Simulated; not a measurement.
**What a change does: band-structure calculation on Ga2O3**

System: Ga2O3 (Immm, 5 atoms in the cell).
Method of run A: DFT r2SCAN, scalar-relativistic, plane waves, PAW, no spin polarisation.

The structure was made by a generator, so it may or may not be a known phase. Text and figures count atoms from 1; the logs count them from 0 in places.

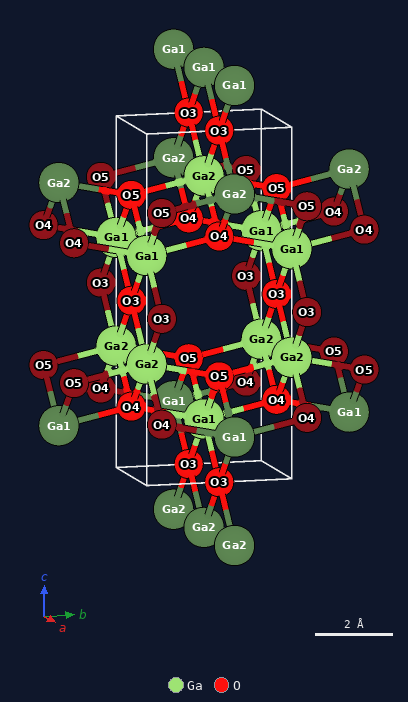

The structure as given in the input (ball-and-stick view of the cell 2 times as large as that of the calculation, set on its symmetry axes, seen slightly off an axis; neighbours outside the cell are drawn fainter; atoms are numbered from 1 in the order of the input). Near neighbours in the crystal (not all of them lie inside the picture): Ga has 6 O at 2.00 to 2.05 Å; O has 4 Ga at 2.00 to 2.05 Å.

**Input file, run A**
```yaml
crystal:
  lattice:
    - [-1.4694742516, 1.963124062, 4.6425676377]
    - [1.4694742516, -1.963124062, 4.6425676377]
    - [1.4694742516, 1.963124062, -4.6425676377]
  atoms:
    - { symbol: Ga, position: [0.6542534191, 0.6542534191, 0.0] }
    - { symbol: Ga, position: [0.3457465809, 0.3457465809, 0.0] }
    - { symbol: O, position: [0.5, 0.0, 0.5] }
    - { symbol: O, position: [0.1990047914, 0.6990047914, 0.5] }
    - { symbol: O, position: [0.8009952086, 0.3009952086, 0.5] }
basis:
  ecutwfc: 500
kpoints:
  mp_grid: { grid: [12, 12, 12] }
  band_path:
    path:
      - [[0.0, 0.0, 0.0], [0.5, 0.5, -0.5], [0.27504653, 0.72495347, -0.27504653]]
      - [[-0.27504653, 0.27504653, 0.27504653], [0.0, 0.0, 0.0], [0.29470118, -0.29470118, 0.29470118]]
      - [[0.70529882, 0.29470118, -0.29470118], [0.5, 0.5, -0.5]]
      - [[0.0, 0.0, 0.0], [0.0, 0.5, 0.0], [0.25, 0.25, 0.25], [0.5, 0.0, 0.0], [0.0, 0.0, 0.0], [0.0, 0.0, 0.5], [0.25, 0.25, 0.25]]
    npoints: 14
hamiltonian:
  xc: r2scan
scf:
  occupations: { method: gaussian, width: 0.02 }
  n_extra_bands: 12
output:
  forces: true
  stress: true
  eigenvalues: true
  populations: true
  dos: { projected: true, de: 0.02, nscf_kmesh: { grid: [18, 18, 18] } }
  bader: true
  write_density: true
  write_potential: true
  elf: true
  volumetric_format: npy
```

Command:
```bash
dft run input.yaml --threads 1 --pin off --max-ram 2560MiB --backend cpu --events-out ev --progress --plain --runs-dir out
```

Hardware: 1 thread of Arm Neoverse V2, 24 GiB of memory available, shared host.

**Output, shortened to warnings, some set-up lines, iterations and results (run A)**
```
Basis set: ecut = 500 eV, 1363 PW (Γ), exchange–correlation on 160×160×160 points (64 copies of the dense FFT grid, shifted against one another)
Symmetry: 8 space group operations
k-points: 280 of 1728
Initial density: superposition of atomic densities (neutral atoms: chi_scale 0, normalization atom), corrected by the library's trained network
[...]
SCF iter   1: F=—  HF=-9288.150152 eV  |F-HF|=—  |Δ(HF+E_count)|=         —  Δρ=1.43e-2  dr2=5.09e-2  dr2_τ=1.75e-1  ethr=1.77e-3  ⟨swp⟩=6.0  Hψ=43046  notcnv=0  defer=53
SCF iter   2: F=—  HF=-9288.241545 eV  |F-HF|=—  |Δ(HF+E_count)|=   9.14e-2  Δρ=5.88e-3  dr2=7.05e-3  dr2_τ=8.09e-4  ethr=1.16e-4  ⟨swp⟩=3.0  Hψ=21044  notcnv=0  defer=1469
SCF iter   3: F=—  HF=-9288.242614 eV  |F-HF|=—  |Δ(HF+E_count)|=   1.07e-3  Δρ=2.61e-3  dr2=1.17e-3  dr2_τ=6.50e-5  ethr=1.60e-5  ⟨swp⟩=2.2  Hψ=14695  notcnv=0  defer=1469
SCF iter   4: F=—  HF=-9288.242720 eV  |F-HF|=—  |Δ(HF+E_count)|=   1.06e-4  Δρ=6.89e-4  dr2=2.04e-4  dr2_τ=3.33e-5  ethr=2.67e-6  ⟨swp⟩=2.0  Hψ=15191  notcnv=0  defer=1469
SCF iter   5: F=—  HF=-9288.242652 eV  |F-HF|=—  |Δ(HF+E_count)|=   6.80e-5  Δρ=1.79e-4  dr2=1.65e-5  dr2_τ=1.68e-6  ethr=4.63e-7  ⟨swp⟩=2.0  Hψ=13879  notcnv=0  defer=1469
SCF iter   6: F=—  HF=-9288.242648 eV  |F-HF|=—  |Δ(HF+E_count)|=   3.82e-6  Δρ=7.65e-5  dr2=2.52e-6  dr2_τ=3.79e-7  ethr=3.76e-8  ⟨swp⟩=2.0  Hψ=10742  notcnv=0  defer=1469
SCF iter   7: F=—  HF=-9288.242647 eV  |F-HF|=—  |Δ(HF+E_count)|=   4.47e-7  Δρ=2.85e-5  dr2=2.93e-7  dr2_τ=2.68e-8  ethr=5.72e-9  ⟨swp⟩=2.0  Hψ=12773  notcnv=0  defer=1469
SCF iter   8: F=-9288.242647 eV  HF=-9288.242647 eV  |F-HF|=8.97e-10  |Δ(HF+E_count)|=   3.98e-8  Δρ=3.95e-6  dr2=2.98e-9  dr2_τ=5.65e-10  ethr=2.27e-10  ⟨swp⟩=13.3  Hψ=66925 …
SCF 1 converged in 8 iterations: F = -9288.242647 eV  dr2 = 2.98e-9
NSCF: frozen V_eff on 158 k-points
NSCF: frozen V_eff on 865 k-points
SCF converged after 8 iterations
Free energy (F): -9288.242647 eV
Harris-Foulkes:  -9288.242647 eV  (|F-HF|=8.97e-10)
Internal energy: -9288.242647 eV  (E = F + TS)
E sigma→0 (E₀):  -9288.242647 eV
Fermi energy:    8.579429 eV
--- Per-component energies (eV) ---
  E_band       = -98.987472
  E_kinetic    = 759.621989
  E_local      = -4823.190777  (includes V_loc(G=0)·N_el)
  E_nonlocal   = 1016.033575
  E_hartree    = 2176.919941
  E_xc         = -340.663764
  E_vxc        = -429.759623  (∫ρ·V_xc dr)
  E_paw        = -4511.098931  (= ΣΔE_a)
  E_vpaw       = -1001.252927  (= ΣTr[D̂ρ^β])
  E_aug_tail   = 0.002978  (compensation charges beyond the density's cutoff)
  E_vtau       = 25.717500  (kinetic-family band-sum trace: ∫τ·v_τ [+ j·A + Jᵃ·Aᵃ] dr)
  E_ewald      = -3564.465695
  E_core_change = -1.401962  (= ΣΔE_core)
  E_smearing   = -0.000000  (= −TS)
  E_closure    = 0.000000  (closes the sum)
  Σ components = -9288.242647   (vs F -9288.242647, Δ=0.00e0)
--- Forces (eV/Å), atoms counted from 1 ---
  atom   1  Ga     0.00000000     0.00000000     0.14818859
  atom   2  Ga     0.00000000     0.00000000    -0.14818859
  atom   3  O      0.00000000     0.00000000    -0.00000000
  atom   4  O      0.00000000     0.00000000     0.21240439
  atom   5  O      0.00000000     0.00000000    -0.21240439
  max |Σ_I F_I| component: 2.78e-17 eV/Å
--- Stress (GPa, compression-positive) ---
       -8.793434       0.000000       0.000000
        0.000000      -8.682771       0.000000
        0.000000       0.000000      -8.465009
  P = ⅓ Tr σ = -8.6471 GPa (-86.471 kbar)
--- Löwdin populations: 5 sites ---
  site symbol       q [e]
     0     Ga     11.8899
     1     Ga     11.8899
     2      O      6.7000
     3      O      6.6840
     4      O      6.6840
  spilling = 0.003461 (of n_electrons = 44.000000)
--- Bader charges: 5 sites ---
  site symbol  charge [e]  shift [e]
     0     Ga      1.9905     0.0103
     1     Ga      1.9905     0.0103
     2      O     -1.3426     0.0056
     3      O     -1.3192     0.0075
     4      O     -1.3191     0.0075
  estimated error of the sums over rays = 4.7e-4 e
```

For run B the input was changed thus:
```diff
-  ecutwfc: 500
+  ecutwfc: 420
-  xc: r2scan
+  xc: pbe
```

Predict how the results change.

The total energies belong to different methods, so their difference says nothing on which is more stable or more accurate. The gap on the mesh goes from 2.72 to 2.08 eV. The pressure goes from −8.65 to 0.01 GPa. The largest force goes from 0.212 to 0.002 eV/Å. The functional changes from r2SCAN to PBE. The SCF takes 6 iterations against 8. The plane waves at Γ go from 1363 to 1049. On the same kind of shared host run B took about 0.55 times as long.

**Output, shortened to warnings, some set-up lines, iterations and results (run B)**
```
Basis set: ecut = 420 eV, 1049 PW (Γ), exchange–correlation on 72×72×72 points (8 copies of the dense FFT grid, shifted against one another)
Symmetry: 8 space group operations
k-points: 280 of 1728
Initial density: superposition of atomic densities (neutral atoms: chi_scale 0, normalization atom), corrected by the library's trained network
[...]
SCF iter   1: F=—  HF=-9269.438044 eV  |F-HF|=—  |Δ(HF+E_count)|=         —  Δρ=2.14e-3  dr2=9.83e-4  ethr=1.77e-3  ⟨swp⟩=6.0  Hψ=42206  notcnv=0  defer=32
SCF iter   2: F=—  HF=-9269.437847 eV  |F-HF|=—  |Δ(HF+E_count)|=   1.97e-4  Δρ=1.02e-3  dr2=2.39e-4  ethr=2.24e-6  ⟨swp⟩=2.0  Hψ=18948  notcnv=0  defer=848
SCF iter   3: F=—  HF=-9269.437979 eV  |F-HF|=—  |Δ(HF+E_count)|=   1.32e-4  Δρ=7.12e-4  dr2=1.91e-4  ethr=5.44e-7  ⟨swp⟩=2.0  Hψ=14261  notcnv=0  defer=848
SCF iter   4: F=—  HF=-9269.437973 eV  |F-HF|=—  |Δ(HF+E_count)|=   5.76e-6  Δρ=1.22e-4  dr2=2.68e-6  ethr=4.35e-7  ⟨swp⟩=2.1  Hψ=10385  notcnv=0  defer=848
SCF iter   5: F=—  HF=-9269.437980 eV  |F-HF|=—  |Δ(HF+E_count)|=   6.63e-6  Δρ=4.44e-5  dr2=4.52e-7  ethr=6.09e-9  ⟨swp⟩=2.0  Hψ=13924  notcnv=0  defer=848
SCF iter   6: F=-9269.437980 eV  HF=-9269.437980 eV  |F-HF|=7.46e-8  |Δ(HF+E_count)|=   4.99e-7  Δρ=1.45e-5  dr2=3.73e-8  ethr=2.27e-10  ⟨swp⟩=12.4  Hψ=67655  notcnv=0
SCF 1 converged in 6 iterations: F = -9269.437980 eV  dr2 = 3.73e-8
NSCF: frozen V_eff on 158 k-points
NSCF: frozen V_eff on 865 k-points
SCF converged after 6 iterations
Free energy (F): -9269.437980 eV
Harris-Foulkes:  -9269.437980 eV  (|F-HF|=7.46e-8)
Internal energy: -9269.437980 eV  (E = F + TS)
E sigma→0 (E₀):  -9269.437980 eV
Fermi energy:    8.676221 eV
--- Per-component energies (eV) ---
  E_band       = -67.396398
  E_kinetic    = 758.348712
  E_local      = -4815.197629  (includes V_loc(G=0)·N_el)
  E_nonlocal   = 1011.651194
  E_hartree    = 2169.016399
  E_xc         = -355.415157
  E_vxc        = -394.181439  (∫ρ·V_xc dr)
  E_paw        = -4473.382750  (= ΣΔE_a)
  E_vpaw       = -966.054544  (= ΣTr[D̂ρ^β])
  E_aug_tail   = 0.006948  (compensation charges beyond the density's cutoff)
  E_ewald      = -3564.465695
  E_smearing   = -0.000000  (= −TS)
  E_closure    = 0.000000  (closes the sum)
  Σ components = -9269.437980   (vs F -9269.437980, Δ=0.00e0)
--- Forces (eV/Å), atoms counted from 1 ---
  atom   1  Ga     0.00000000     0.00000000    -0.00180199
  atom   2  Ga     0.00000000     0.00000000     0.00180199
  atom   3  O      0.00000000     0.00000000     0.00000000
  atom   4  O      0.00000000     0.00000000    -0.00243736
  atom   5  O      0.00000000     0.00000000     0.00243736
  max |Σ_I F_I| component: 0.00e0 eV/Å
--- Stress (GPa, compression-positive) ---
        0.001615       0.000000       0.000000
        0.000000       0.030329       0.000000
        0.000000       0.000000      -0.006989
  P = ⅓ Tr σ = 0.0083 GPa (0.083 kbar)
--- Löwdin populations: 5 sites ---
  site symbol       q [e]
     0     Ga     11.9659
     1     Ga     11.9659
     2      O      6.6549
     3      O      6.6352
     4      O      6.6352
  spilling = 0.003247 (of n_electrons = 44.000000)
--- Bader charges: 5 sites ---
  site symbol  charge [e]  shift [e]
     0     Ga      1.8933     0.0101
     1     Ga      1.8933     0.0101
     2      O     -1.2799     0.0056
     3      O     -1.2534     0.0073
     4      O     -1.2533     0.0073
  estimated error of the sums over rays = 3.4e-4 e
```

**The two runs side by side**

| quantity | run A | run B |
| --- | --- | --- |
| outcome | converged | converged |
| free energy per atom (eV) | −1857.6485 | −1853.8876 |
| gap on the mesh (eV) | 2.72 | 2.08 |
| pressure (GPa) | −8.65 | 0.01 |
| largest force (eV/Å) | 0.212 | 0.002 |
| SCF iterations | 8 | 6 |
| irreducible k-points | 280 | 280 |
| plane waves at Γ | 1363 | 1049 |
| wall time (shared host) | 3.3 min | 1.8 min |

For run A: The cell is under a tension of 8.6 GPa at this level, so it is not at its volume of zero pressure.
